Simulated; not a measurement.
## How much does Rh in Ru(0001), 2x2 scatter?

Wanted: the reflection from a plane of defects, Rh in Ru(0001), 2x2, and the resistivity it implies.

Method: plane-wave DFT, PBE, PAW files; ballistic transport by layer matching (Landauer), zero bias; PAW set soft_1, in the first sound run; inputs show where later runs differ.

**1. The structure**

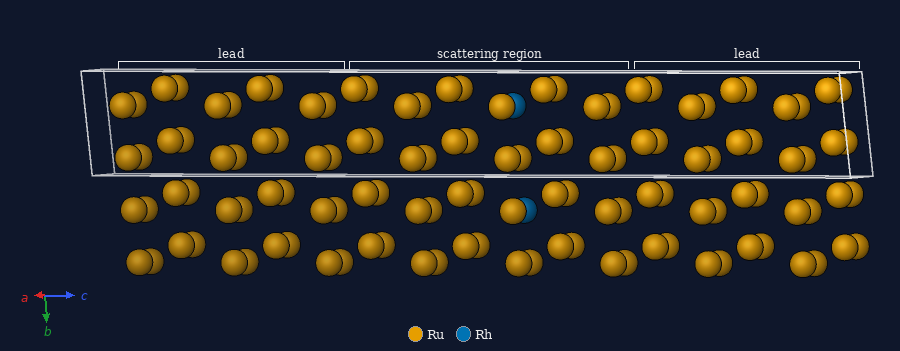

The cell as given, from the side, with the c axis across the page (ruthenium orange, rhodium blue). 1×2×1 cells are drawn.

The cell holds 64 atoms: 63 Ru and 1 Rh. Its edges and angles: a = 5.412 Å, b = 5.412 Å, c = 34.255 Å, α = 90.0°, β = 90.0°, γ = 120.0°. It derives from Ru. Regions: lead, 40 atoms (40 Ru); scattering region, 24 atoms (23 Ru and 1 Rh). The structure is stacked along c, and the current runs across the ab planes.

**2. Transmission at ideal sites**

The defect sits in one plane of the supercell, all atoms on ideal sites; the layers about the cell's end are the lead. The mesh across the current, 12×12, is finer than the density's, because channels open and close sharply across the zone. Energies from -0.1 to 0.1 eV in steps of 0.05 eV are too few for the program's thermal sum, so it prints no conductance; for a metal the transmission near the Fermi level serves, at a fraction of the cost.

File input.yaml:

```yaml
crystal:
  lattice:
    - [5.4116, 0.0, 0.0]
    - [-2.7058, 4.6865830751, 0.0]
    - [0.0, 0.0, 34.2552]
  atoms:
    - { symbol: Ru, position: [0.1666666667, 0.3333333333, 0.03125] }
    - { symbol: Ru, position: [0.1666666667, 0.8333333333, 0.03125] }
    - { symbol: Ru, position: [0.6666666667, 0.3333333333, 0.03125] }
    - { symbol: Ru, position: [0.6666666667, 0.8333333333, 0.03125] }
    - { symbol: Ru, position: [0.3333333333, 0.1666666667, 0.09375] }
    - { symbol: Ru, position: [0.3333333333, 0.6666666667, 0.09375] }
    - { symbol: Ru, position: [0.8333333333, 0.1666666667, 0.09375] }
    - { symbol: Ru, position: [0.8333333333, 0.6666666667, 0.09375] }
    - { symbol: Ru, position: [0.1666666667, 0.3333333333, 0.15625] }
    - { symbol: Ru, position: [0.1666666667, 0.8333333333, 0.15625] }
    - { symbol: Ru, position: [0.6666666667, 0.3333333333, 0.15625] }
    - { symbol: Ru, position: [0.6666666667, 0.8333333333, 0.15625] }
    - { symbol: Ru, position: [0.3333333333, 0.1666666667, 0.21875] }
    - { symbol: Ru, position: [0.3333333333, 0.6666666667, 0.21875] }
    - { symbol: Ru, position: [0.8333333333, 0.1666666667, 0.21875] }
    - { symbol: Ru, position: [0.8333333333, 0.6666666667, 0.21875] }
    - { symbol: Ru, position: [0.1666666667, 0.3333333333, 0.28125] }
    - { symbol: Ru, position: [0.1666666667, 0.8333333333, 0.28125] }
    - { symbol: Ru, position: [0.6666666667, 0.3333333333, 0.28125] }
    - { symbol: Ru, position: [0.6666666667, 0.8333333333, 0.28125] }
    - { symbol: Ru, position: [0.3333333333, 0.1666666667, 0.34375] }
    - { symbol: Ru, position: [0.3333333333, 0.6666666667, 0.34375] }
    - { symbol: Ru, position: [0.8333333333, 0.1666666667, 0.34375] }
    - { symbol: Ru, position: [0.8333333333, 0.6666666667, 0.34375] }
    - { symbol: Ru, position: [0.1666666667, 0.3333333333, 0.40625] }
    - { symbol: Ru, position: [0.1666666667, 0.8333333333, 0.40625] }
    - { symbol: Ru, position: [0.6666666667, 0.3333333333, 0.40625] }
    - { symbol: Ru, position: [0.6666666667, 0.8333333333, 0.40625] }
    - { symbol: Ru, position: [0.3333333333, 0.1666666667, 0.46875] }
    - { symbol: Ru, position: [0.3333333333, 0.6666666667, 0.46875] }
    - { symbol: Ru, position: [0.8333333333, 0.1666666667, 0.46875] }
    - { symbol: Ru, position: [0.8333333333, 0.6666666667, 0.46875] }
    - { symbol: Rh, position: [0.1666666667, 0.3333333333, 0.53125] }
    - { symbol: Ru, position: [0.1666666667, 0.8333333333, 0.53125] }
    - { symbol: Ru, position: [0.6666666667, 0.3333333333, 0.53125] }
    - { symbol: Ru, position: [0.6666666667, 0.8333333333, 0.53125] }
    - { symbol: Ru, position: [0.3333333333, 0.1666666667, 0.59375] }
    - { symbol: Ru, position: [0.3333333333, 0.6666666667, 0.59375] }
    - { symbol: Ru, position: [0.8333333333, 0.1666666667, 0.59375] }
    - { symbol: Ru, position: [0.8333333333, 0.6666666667, 0.59375] }
    - { symbol: Ru, position: [0.1666666667, 0.3333333333, 0.65625] }
    - { symbol: Ru, position: [0.1666666667, 0.8333333333, 0.65625] }
    - { symbol: Ru, position: [0.6666666667, 0.3333333333, 0.65625] }
    - { symbol: Ru, position: [0.6666666667, 0.8333333333, 0.65625] }
    - { symbol: Ru, position: [0.3333333333, 0.1666666667, 0.71875] }
    - { symbol: Ru, position: [0.3333333333, 0.6666666667, 0.71875] }
    - { symbol: Ru, position: [0.8333333333, 0.1666666667, 0.71875] }
    - { symbol: Ru, position: [0.8333333333, 0.6666666667, 0.71875] }
    - { symbol: Ru, position: [0.1666666667, 0.3333333333, 0.78125] }
    - { symbol: Ru, position: [0.1666666667, 0.8333333333, 0.78125] }
    - { symbol: Ru, position: [0.6666666667, 0.3333333333, 0.78125] }
    - { symbol: Ru, position: [0.6666666667, 0.8333333333, 0.78125] }
    - { symbol: Ru, position: [0.3333333333, 0.1666666667, 0.84375] }
    - { symbol: Ru, position: [0.3333333333, 0.6666666667, 0.84375] }
    - { symbol: Ru, position: [0.8333333333, 0.1666666667, 0.84375] }
    - { symbol: Ru, position: [0.8333333333, 0.6666666667, 0.84375] }
    - { symbol: Ru, position: [0.1666666667, 0.3333333333, 0.90625] }
    - { symbol: Ru, position: [0.1666666667, 0.8333333333, 0.90625] }
    - { symbol: Ru, position: [0.6666666667, 0.3333333333, 0.90625] }
    - { symbol: Ru, position: [0.6666666667, 0.8333333333, 0.90625] }
    - { symbol: Ru, position: [0.3333333333, 0.1666666667, 0.96875] }
    - { symbol: Ru, position: [0.3333333333, 0.6666666667, 0.96875] }
    - { symbol: Ru, position: [0.8333333333, 0.1666666667, 0.96875] }
    - { symbol: Ru, position: [0.8333333333, 0.6666666667, 0.96875] }
kpoints:
  mp_grid: { grid: [5, 5, 1] }
hamiltonian:
  xc: pbe
  pseudopotentials: { kind: paw, paw: { folder: soft_1 } }
scf:
  occupations: { method: fermi_dirac, width: 0.1 }
output:
  transmission: { leads: [[0, 8]], kmesh: [12, 12], e_range: [-0.1, 0.1], de: 0.05 }
  write_potential: true
  write_density: true
  volumetric_format: npy
  elf: true
```

Started as:

```
$ dft run input.yaml --threads 4 --pin off --max-ram 15360MiB --backend cpu --events-out ev --progress --plain --runs-dir out
```

Numbers of over 12 decimals in the logs are rounded to 6 here.

The log of the run:

```text
Engine: dft, aarch64-unknown-linux-gnu
Pseudopotentials: kind: paw
Pseudopotential: Ru, paw, valence charge 16, recommended cutoff 420 eV (normal), soft_1/Ru.paw
Pseudopotential: Rh, paw, valence charge 17, recommended cutoff 420 eV (normal), soft_1/Rh.paw
Functional definition: PBE
  parameter kappa = 0.804
  parameter beta = 0.066725
  exchange = pbe_x(kappa = kappa, mu = beta*pi^2/3)
  correlation = pbe_c(beta = beta)
Crystal: 64 atoms, lattice volume = 868.777 Å³
Basis set: ecut = 420 eV, 16909 PW (Γ)
Bands: 615, of which v1, the nominal top of the filled ones, is band 513 counted from 1 (512 counted from 0)
Symmetry: 12 space group operations
Space group: P-6m2 (ITA 187), of the structure as read, at distance tolerance 9.5e-5 Å
k-points: 5 of 25 (time reversal used)
Non-local potential: Ru, projectors of the file, l = 0: 3, l = 1: 2, l = 2: 2, l = 3: 1
Non-local potential: Rh, projectors of the file, l = 0: 3, l = 1: 2, l = 2: 2, l = 3: 1
PAW form: soft (Blöchl's): semilocal exchange-correlation on the pseudo side does not see the compensation charge
PAW one-centre angular grid: Ru, 590 points (default); XC on 64 Gauss nodes
PAW one-centre angular grid: Rh, 590 points (default); XC on 64 Gauss nodes
Initial density: superposition of atomic densities (chi_scale 0.1, normalization cell, long waves kept (reshape's long-wave potential 0.54 eV rms))
Initial wavefunctions: pseudopotential atomic-orbital guess
Functional: x = pbe(κ = 0.804, μ = 0.219515), c = pbe(β = 0.066725)
SCF iter   1: F=—  HF=-376811.890018 eV  |F-HF|=—  |Δ(HF+E_count)|=         —  Δρ=1.31e-1  dr2=2.65e3  ethr=3.10e-3  ⟨swp⟩=5.0  Hψ=9992  notcnv=0
preconditioner: auto → Kerker (q_TF=auto, 2.805 Å⁻¹)  [metal: Δε(μ)=0.006 eV  Ē_g=5.300 eV  σ=0.100 eV  W_gap=0.02  n_scr=348 (ndim 8)  ℏωp=28.5 eV  f_vac=0.000  D(μ)=46.60/eV (n_scr^D=458)]
SCF iter   2: F=—  HF=-376775.278644 eV  |F-HF|=—  |Δ(HF+E_count)|=    3.66e1  Δρ=6.56e-2  dr2=1.15e3  ethr=3.10e-3  ⟨swp⟩=2.0  Hψ=6248  notcnv=0  defer=47
SCF iter   3: F=—  HF=-376763.807526 eV  |F-HF|=—  |Δ(HF+E_count)|=    1.15e1  Δρ=1.43e-2  dr2=2.05e0  ethr=3.10e-3  ⟨swp⟩=3.0  Hψ=6196  notcnv=0  defer=47
SCF iter   4: F=—  HF=-376763.492671 eV  |F-HF|=—  |Δ(HF+E_count)|=   3.15e-1  Δρ=3.89e-3  dr2=1.74e1  ethr=2.00e-4  ⟨swp⟩=2.4  Hψ=6151  notcnv=0  defer=46
SCF iter   5: F=—  HF=-376763.439253 eV  |F-HF|=—  |Δ(HF+E_count)|=   5.34e-2  Δρ=1.40e-3  dr2=1.96e0  ethr=2.00e-4  ⟨swp⟩=1.0  Hψ=3028  notcnv=0  defer=46
SCF iter   6: F=—  HF=-376763.432353 eV  |F-HF|=—  |Δ(HF+E_count)|=   6.90e-3  Δρ=2.80e-4  dr2=3.50e-3  ethr=1.91e-4  ⟨swp⟩=1.0  Hψ=3028  notcnv=0  defer=46
SCF iter   7: F=—  HF=-376763.432362 eV  |F-HF|=—  |Δ(HF+E_count)|=   9.32e-6  Δρ=5.66e-5  dr2=7.70e-5  ethr=3.41e-7  ⟨swp⟩=1.6  Hψ=3070  notcnv=0  defer=46
SCF iter   8: F=—  HF=-376763.434707 eV  |F-HF|=—  |Δ(HF+E_count)|=   2.34e-3  Δρ=1.75e-5  dr2=1.34e-5  ethr=7.51e-9  ⟨swp⟩=2.0  Hψ=4443  notcnv=0  defer=47
SCF iter   9: F=—  HF=-376763.434707 eV  |F-HF|=—  |Δ(HF+E_count)|=   1.41e-7  Δρ=3.48e-6  dr2=1.71e-7  ethr=1.30e-9  ⟨swp⟩=1.0  Hψ=3028  notcnv=0  defer=47
SCF iter  10: F=—  HF=-376763.434707 eV  |F-HF|=—  |Δ(HF+E_count)|=   7.68e-9  Δρ=1.10e-6  dr2=3.85e-7  ethr=9.76e-12  ⟨swp⟩=7.4  Hψ=6682  notcnv=0
SCF iter  11: F=-376763.434707 eV  HF=-376763.434707 eV  |F-HF|=5.53e-9  |Δ(HF+E_count)|=   1.34e-9  Δρ=2.42e-7  dr2=5.69e-9  ethr=9.76e-12  ⟨swp⟩=1.0  Hψ=6123  notcnv=0
SCF 1 converged in 11 iterations: F = -376763.434707 eV  dr2 = 5.69e-9
  greatest PAW one-centre occupation: 1.000 electrons in one spin orbital (limit 2), on the Rh atom at site 32 (counted from 0), in its partial waves of l = 0
transmission: 120 of 1197 steps passed
transmission: 240 of 1197 steps passed
[...]
transmission: 1197 of 1197 steps passed
SCF converged after 11 iterations
Free energy (F): -376763.434707 eV
Harris-Foulkes:  -376763.434707 eV  (|F-HF|=5.53e-9)
Internal energy: -376761.326815 eV  (E = F + TS)
E sigma→0 (E₀):  -376762.380761 eV
Entropy (-TS):   -2.107892 eV (-32.936 meV/atom)
Fermi energy:    23.359061 eV
--- Per-component energies (eV) ---
  E_band       = -3613.495273
  E_kinetic    = 29546.123525
  E_local      = -81473.678467  (includes V_loc(G=0)·N_el)
  E_nonlocal   = 26284.557236
  E_hartree    = 27074.804304
  E_xc         = -10922.414725
  E_vxc        = -13811.623156  (∫ρ·V_xc dr)
  E_paw        = -224197.863717  (= ΣΔE_a)
  E_vpaw       = -18308.519859  (= ΣTr[D̂ρ^β])
  E_aug_tail   = 0.039418  (compensation charges beyond the density's cutoff)
  E_ewald      = -143072.894389
  E_smearing   = -2.107892  (= −TS)
  E_closure    = 0.000000  (closes the sum)
  Σ components = -376763.434707   (vs F -376763.434707, Δ=0.00e0)
--- Band table (eV; the first three rows and the last of 5) ---
  k-point 0: bands = [... 509 lower, 24.0970, 24.0977, 24.0977, 24.1085, 24.1087, 24.2490, 24.2490, 24.2623, ... 98 higher]
  k-point 1: bands = [... 509 lower, 23.7786, 23.8099, 23.8529, 23.8625, 23.8636, 23.8771, 23.8901, 23.8923, ... 98 higher]
  k-point 2: bands = [... 509 lower, 23.0756, 23.1252, 23.1462, 23.1877, 23.1979, 23.3274, 23.3565, 23.3823, ... 98 higher]
  k-point 4: bands = [... 509 lower, 22.9725, 23.0036, 23.0059, 23.0067, 23.2822, 23.3235, 23.3291, 23.3354, ... 98 higher]
--- Transmission ---
  basis      : 223 plane waves across, 63 finite elements along
  points     : 19, standing for a mesh of 12 x 12
  energies   : 5 from -0.100000 to 0.100000 eV about the Fermi level, 0.050000 eV apart; the leads are filled to 0.000000 eV, and channels, transmission and decay are at 0.000000 eV
  crystal 0  : Ru8, at the sites [0, 8], period 4.2819 Å, over 32.11 Å; its Hamiltonian steps by up to 0.3 meV
    offset         : up to 0.0000 Å between an atom of the period and one for which it stands
    channels       : 5.930556e0 a spin
    conductance    : none, the energies end too early or step too widely for 300 K: set another output.transmission.e_range or a lower de, or, where they end at an eighth of basis.ecutwfc, a higher one
  junction   : crystal 0 to crystal 0, 1.44 to 31.42 Å
    transmission   : 5.430323e0 a spin
    conductance    : none, the energies end too early or step too widely for 300 K: set another output.transmission.e_range or a lower de, or, where they end at an eighth of basis.ecutwfc, a higher one
```

It took 8 min on 4 threads of Arm Neoverse V1, shared host; peak memory 8.1 GiB; 28 min of CPU time.

This run has no spin polarisation although its electron count is odd.

This step gave:

```yaml
free_energy: -376763.4347 eV
energy_at_zero_smearing: -376762.3808 eV
fermi_energy: 23.36 eV
cell_area: 25.36 Å²
transmission_per_spin_nearest_the_fermi_level: 5.430
open_channels_per_spin_nearest_the_fermi_level: 5.931
step_of_the_lead_s_potential: 0.3 meV
```

Per spin. Transmission, zone mean against energy, zero at the Fermi level:

```tsv
energy (eV)	transmission, zone mean
-0.1000	5.18
-0.0500	5.44
0.0000	5.43
0.0500	5.36
0.1000	4.98
```

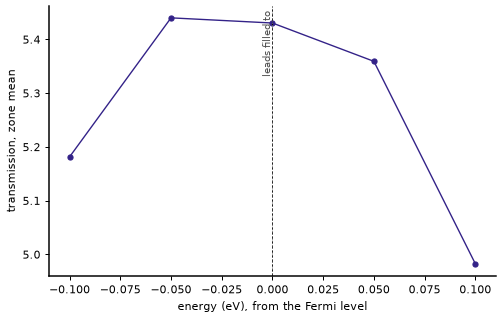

Transmission, zone mean against energy.

Per spin. Table of open channels, zone mean, lead by energy, zero at the Fermi level:

```tsv
energy (eV)	open channels, zone mean, lead
-0.1000	5.64
-0.0500	6.01
0.0000	5.93
0.0500	5.81
0.1000	5.18
```

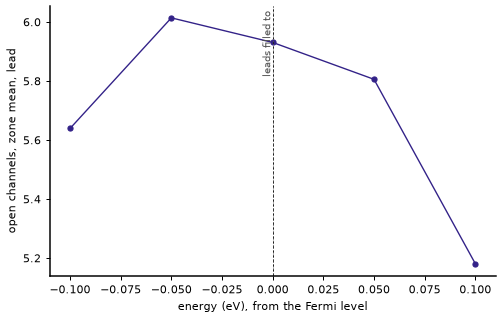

Open channels, zone mean, lead against energy.

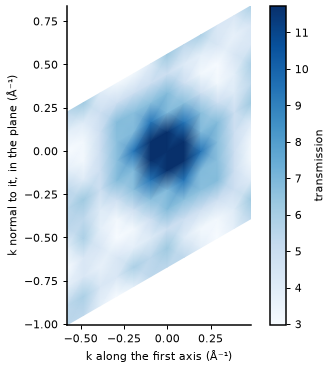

Transmission over k1 and k2. At 0.0000 eV from the Fermi level.

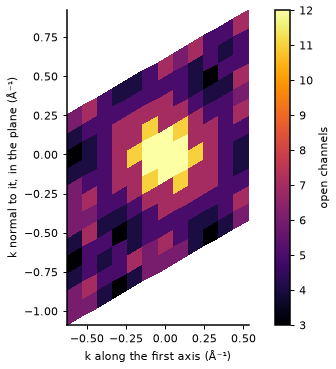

Open channels over k1 and k2. At 0.0000 eV from the Fermi level.

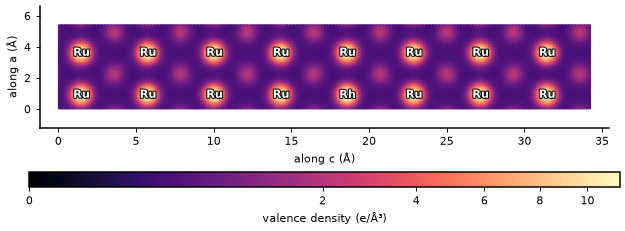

Valence density in the ca plane at fractional y = 0.333, with atoms of Ru and Rh within 0.2 Å of it. It is the smooth field of the valence electrons, not physical close to the nuclei. The colour scale is stretched toward low values.

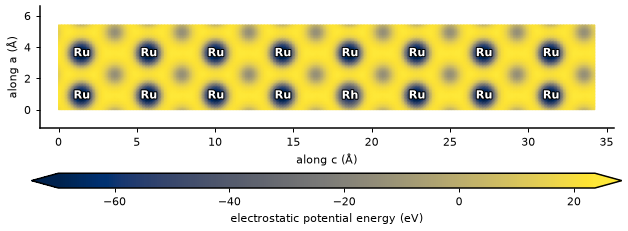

Electrostatic potential energy in the ca plane at fractional y = 0.333, with atoms of Ru and Rh within 0.2 Å of it. With pseudopotentials it is smooth inside the atoms' cores, unlike the true potential.

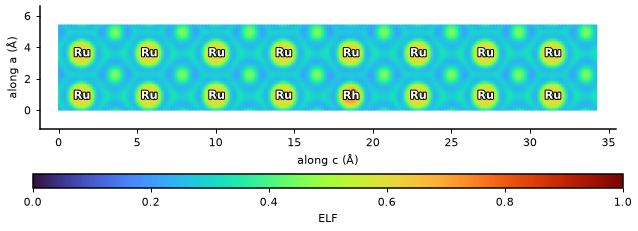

ELF in the ca plane at fractional y = 0.333, with atoms of Ru and Rh within 0.2 Å of it. It is the smooth field of the valence electrons, not physical close to the nuclei.

Over the solved energies the transmission per spin lies between 4.98 and 5.44, out of 5.71 channels of the lead on average (up to 6.01).

**3. Resistance at ideal sites**

This step: plane-wave DFT, PBE, PAW files; ballistic transport by layer matching (Landauer), zero bias; area resistance of the defect plane and resistivity an atomic per cent; PAW set soft_1.

This step gave:

| Quantity | Value |
| --- | --- |
| area resistance | 0.05184 fΩ m² |
| T over the leads' mean channel count | 0.9143 |
| resistivity per at.% scaled from this dense plane, with the factor 3/4 for isotropic scattering | 0.7264 µΩ cm |

Averaged over the energies near the Fermi level, 91.4 % of the channels pass, which makes 0.0518 fΩ m².

By hand, with T and the leads' channels N averaged over the energies near the Fermi level: RA = A (h/2e²)(1/T − 1/N) = 25.36×10⁻²⁰ m² × 12 906 Ω × (1/5.410 − 1/5.917) = 0.0518 fΩ m². Per atomic per cent: RA × A / V_atom × 0.01 × 3/4 = 0.726 µΩ cm, with the host's V_atom = 13.57 Å³.

(Part 1 of 3 ends here.)

[Logs are printed without paths, hosts, clocks, repeated set-up lines and the standing remarks that a program may print on its own settings, such as how far it seeks lower states.]

[Hosts, paths, dates, database ids (printed as entryN), source tags and the programs' standing remarks are cut or masked in the printed files.]
